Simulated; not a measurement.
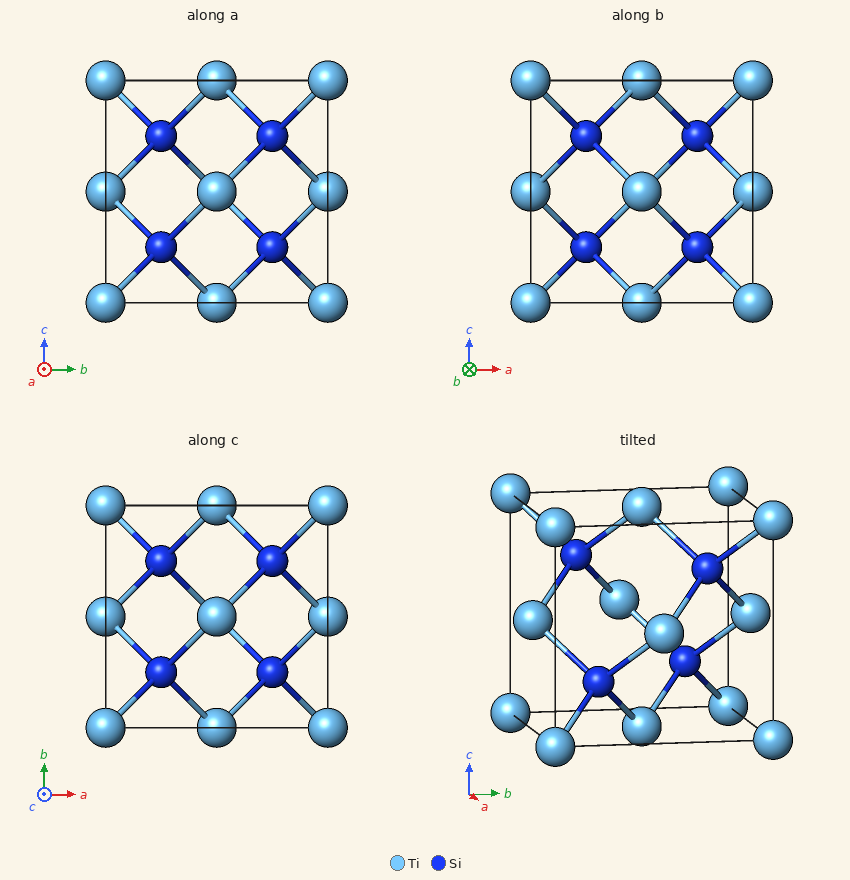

View along the a axis, along the b axis, along the c axis and slightly off an axis, drawn as a ball-and-stick model. The lines enclose the conventional unit cell; boundary atoms appear with their images.

Lattice parameters: a = 6.0143 Å, b = 6.0143 Å, c = 6.0143 Å, α = 90.000°, β = 90.000°, γ = 90.000°.

Q: From the views, write a CIF with its space group and independent sites.

A:
```cif
data_structure
_symmetry_space_group_name_H-M 'F -4 3 m'
_symmetry_Int_Tables_number 216
_cell_length_a 6.0143
_cell_length_b 6.0143
_cell_length_c 6.0143
_cell_angle_alpha 90.000
_cell_angle_beta 90.000
_cell_angle_gamma 90.000
_cell_volume 217.55
loop_
_atom_site_label
_atom_site_type_symbol
_atom_site_symmetry_multiplicity
_atom_site_Wyckoff_symbol
_atom_site_fract_x
_atom_site_fract_y
_atom_site_fract_z
_atom_site_occupancy
Ti1 Ti 4 a 0.0000 0.0000 0.0000 1
Si1 Si 4 d 0.2500 0.2500 0.7500 1
```

Its origin is a structure type filled with these elements by a generator (whether the compound takes this form wasn't checked). Earlier steps of the study may have refined or changed the cell and positions. It went into a calculation with the program.

At this level of theory the cell isn't at rest (stretched, at -6 GPa), so its distances can differ from those at equilibrium, the more so the softer the solid.

Cost: the PBE single point behind this (2 atoms in its input) took 8.7 s (wall time) on one thread of Intel Xeon 6975P-C (Granite Rapids), with a peak memory of 0.44 GiB. The command was `dft run input.yaml --threads 1 --pin off --max-ram 2560MiB --backend cpu --events-out ev --progress --plain --runs-dir out`. The host was shared with other jobs. The program was a development build.
